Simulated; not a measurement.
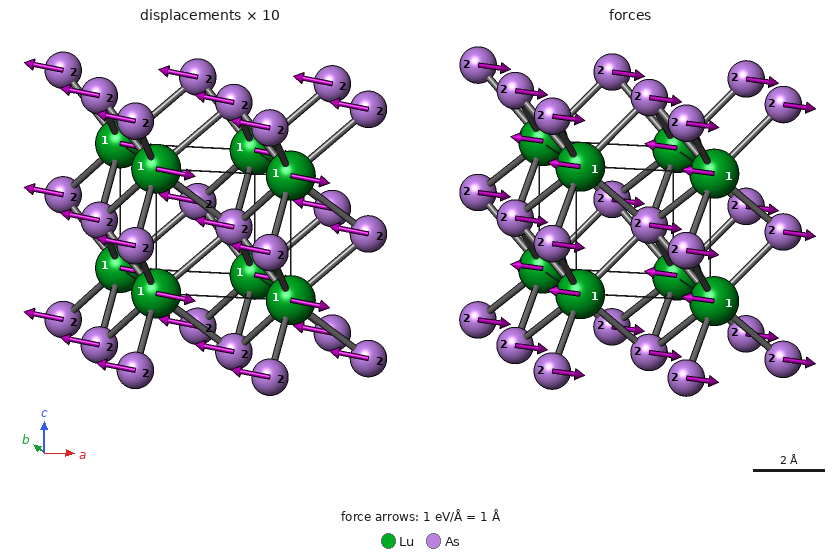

Left: solid LuAs (built on the WC type), with purple arrows for the displacements applied to it (without the part that the change of the cell carries along). Right: the displaced structure with the computed forces. Besides, the cell is strained by +2.2 % roughly along c, −0.1 % along [3 −1 0], −2.3 % roughly along [2 3 0] (volume −0.3 %). Style: ball-and-stick. Shown: the cell of the calculation, slightly off an axis.

The calculation used DFT PBE, scalar-relativistic, plane waves, PAW. Set-up: plane-wave cutoff 420 eV; k-point mesh 10 × 10 × 10; occupations gaussian; smearing width 0.05 eV; no spin polarisation.

Q: Where do the forces point?

A: Atoms are displaced by 0.12 Å relative to the cell: As2 0.12 Å roughly along −a, Lu1 0.12 Å roughly along +a. No relaxation follows. The energy rises by 62.0 meV per atom. Pressure: 0.0 GPa before, 1.1 GPa after. The principal stresses (compression positive) are 4.6 GPa roughly along [1 1 0], −0.3 GPa along [0 1 2], −1.1 GPa along [2 −3 2]. The largest forces, 0.95 eV/Å, act on Lu1 and As2; on As2 it points roughly along [3 1 0]. The forces point straight back along the displacements (cosine −0.97). It is metallic before and after. Among the bonded contacts that change: As–Lu 2.894 → 2.712 to 3.095 Å. The space group (tolerance 0.01 Å) goes from P-6m2 (No. 187) to P1 (No. 1).

Wall time of the runs with 2 atoms in the input: PBE single point, 30 s; PBE cell relaxation, 36 s. They ran on 2 threads of Arm Neoverse V2. Launch command: `dft run input.yaml --threads 2 --pin off --max-ram 2662MiB --backend cpu --events-out ev --progress --plain --runs-dir out`. This isn't a like-for-like benchmark. The hosts were shared with other jobs. The program was a development build.
